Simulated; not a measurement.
Consider Zr₁₅SiO₃₂ (cell with a defect).

```
Si Zr O
1.0
    -5.99646    5.20230    5.25516
     4.30094   -5.20230    5.25516
     5.99646    5.20230   -5.25516
Si Zr O
1 15 32
Direct
  0.11792 0.20911 0.14029
  0.62965 0.74173 0.15219
  0.62719 0.24336 0.66060
  0.12613 0.74559 0.65950
  0.41176 0.50346 0.62099
  0.92049 0.01122 0.64023
  0.91918 0.49395 0.13324
  0.40742 0.00839 0.13721
  0.87045 0.75360 0.84187
  0.37385 0.25783 0.83865
  0.37733 0.74996 0.34539
  0.86540 0.25363 0.33304
  0.58521 0.50069 0.36623
  0.08563 0.98823 0.35781
  0.08510 0.49109 0.86035
  0.57751 0.98879 0.86450
  0.62293 0.46386 0.61087
  0.11550 0.96203 0.60045
  0.13155 0.42712 0.13820
  0.60529 0.96154 0.10679
  0.14624 0.29150 0.36247
  0.65022 0.79721 0.39755
  0.63711 0.28947 0.90058
  0.13725 0.78678 0.90039
  0.44213 0.59065 0.44875
  0.89890 0.04702 0.39504
  0.89518 0.53553 0.90498
  0.38067 0.03746 0.89790
  0.86052 0.72433 0.60632
  0.35229 0.21342 0.58985
  0.35004 0.70715 0.09706
  0.84132 0.20551 0.09200
  0.32074 0.22646 0.19595
  0.83997 0.70709 0.18327
  0.83722 0.20657 0.69139
  0.33119 0.70391 0.68669
  0.47537 0.53849 0.87252
  0.99085 0.05540 0.89843
  0.97001 0.54087 0.37709
  0.47675 0.04056 0.37916
  0.66537 0.79389 0.82230
  0.16110 0.28938 0.80810
  0.15884 0.77660 0.29665
  0.65276 0.28818 0.30860
  0.51724 0.46044 0.11902
  0.02548 0.97247 0.11882
  0.01730 0.45676 0.61855
  0.51241 0.96172 0.62218
```

The calculation used DFT, r2SCAN, plane-wave PAW, default files, scalar-relativistic.

What can the converged valence pseudo-density and electron localisation function tell about the bonding?

Answer. Si–O (1.84 Å): ρ is about 0.84 e/Å³ halfway; the ELF peaks at about 0.85 between the atoms.

Does the calculation make it a metal, or give it a gap?

Answer. It is gapped, with a Kohn–Sham gap of 4.3 eV at the computed k-points (the band edges may lie off the mesh, which would make the gap smaller).

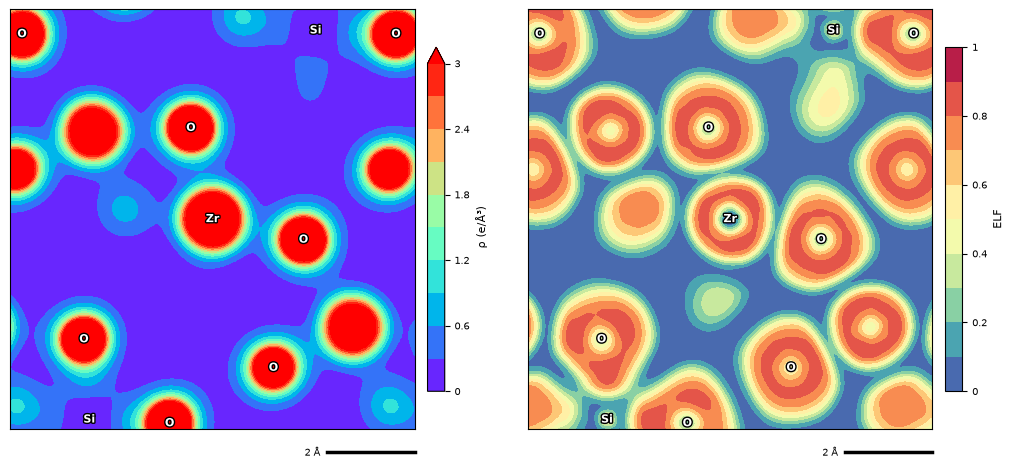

Computed valence pseudo-density and electron localisation function on the (100) plane of the calculation cell, in this order. Atoms just off the plane (Zr, 0.3 Å away and O, 0.3 Å away) can leave unmarked features too.

Core electrons are frozen (PAW), and the valence fields are smoothed inside the atomic spheres.

Timing: the run behind this (48 atoms in its input) took 3.3 min of wall time on 4 threads of Arm Neoverse V2, with a peak memory of 5.1 GiB. Command: `dft run input.yaml --threads 4 --pin off --max-ram 8192MiB --backend cpu --events-out ev --progress --plain --runs-dir out`. The host was shared, so the time is rough. The program was a development build.
